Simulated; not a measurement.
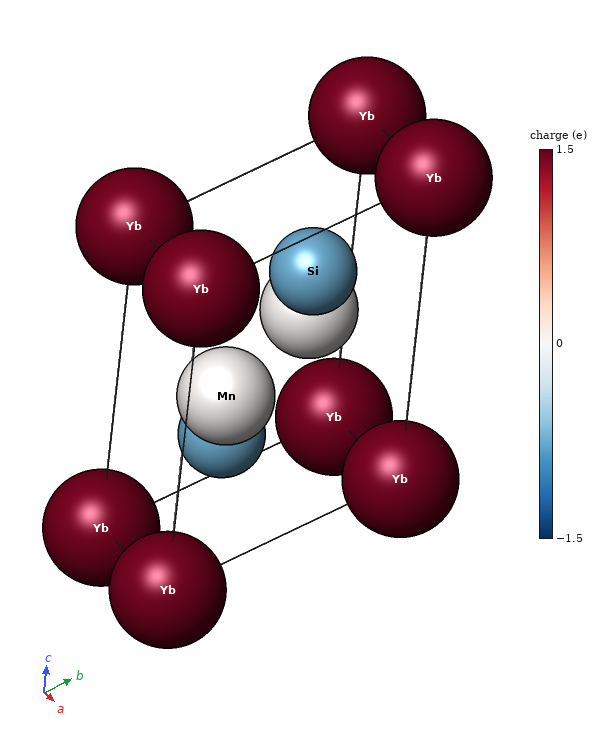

Structure drawing (spheres-only), viewed slightly off an axis. Atoms at the boundary of the simulation cell (the box) are drawn once for each face, edge or corner they touch. The atoms of this YbMn2Si2 cell are coloured by their Bader charge.

Method used: DFT, PAW plane waves, PBE, spin-orbit. It ran with a kinetic-energy cutoff of 420 eV, a 5×5×4 grid in reciprocal space, cold smearing of 0.059 eV, spinor wavefunctions. The state is non-collinear with a net moment.

Who donates electrons here and who accepts them?

Most positive: Yb; most negative: Si. Charges: about Yb +1.4 e; Mn 0.0 e; Si -0.7 e.

About the cell: it is a generated cell, made by putting these elements into a known structure type (the compound may or may not exist in this form), and it is unrelaxed. It was run through an electronic-structure code as a DFT input.

The run behind this (5 atoms in its input) needed 5.5 min of wall time on 2 threads (processor not recorded). The program was a development build.
